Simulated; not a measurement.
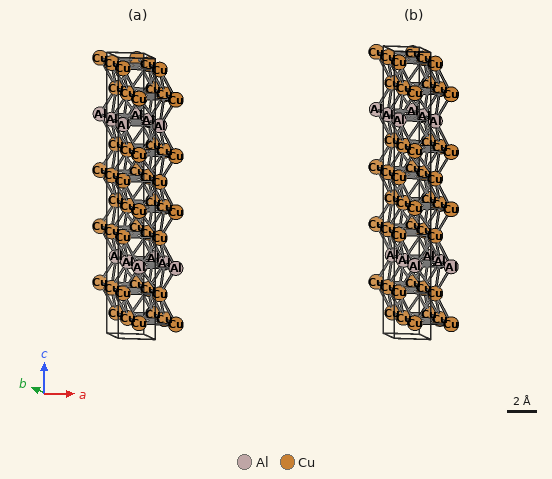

The structure of a crystal of AlCu4 (a generated structure, set up in P6_3/mmc) before (left) and after (right) a relaxation, at one scale.

Style: ball-and-stick. Shown: the cell of the calculation, repeated 2 × 3 × 1 with one cell outlined, slightly off an axis.

Level of theory: DFT PBE, scalar-relativistic, plane waves, PAW. Settings: plane-wave cutoff 420 eV; k-point mesh 18 × 18 × 2; occupations gaussian; smearing width 0.1 eV; no spin polarisation; cell and atoms relaxed; force threshold 0.01 eV/Å; at most 80 steps.

What changed between the two?

Answer. Over 4 accepted moves (5 points after the start) the energy falls by 4.4 meV per atom. Largest force component: 0.072 eV/Å at the start, 0.0015 eV/Å at the end. The pressure goes from 0.18 to −0.01 GPa. The SCF was repeated once at an unchanged geometry on a basis and grid sized afresh for the cell, which shifted the energy by less than 0.05 meV per atom at most. The largest moves relative to the cell, 0.007 Å, are those of Cu atoms. Al stays in place. Cell: a = b 2.686 → 2.655 Å (−1.1 %), c 20.264 → 20.716 Å (+2.2 %). Volume −0.1 %. Some distances before and after: Cu–Cu 2.686 → 2.655 Å, Al–Al 2.686 → 2.655 Å, Al–Cu 2.557 → 2.586 Å, Cu–Cu 2.546 → 2.573 Å. The space group stays P6_3/mmc (No. 194).

Time and hardware: the PBE cell relaxation behind this (10 atoms in its input) took 10 min of wall time on one thread of AMD EPYC (Zen 3), with a peak memory of 0.87 GiB. Command: `dft run input.yaml --threads 1 --pin off --max-ram 2560MiB --backend cpu --events-out ev --progress --plain --runs-dir out`. The host was shared with other jobs. The program was a development build.
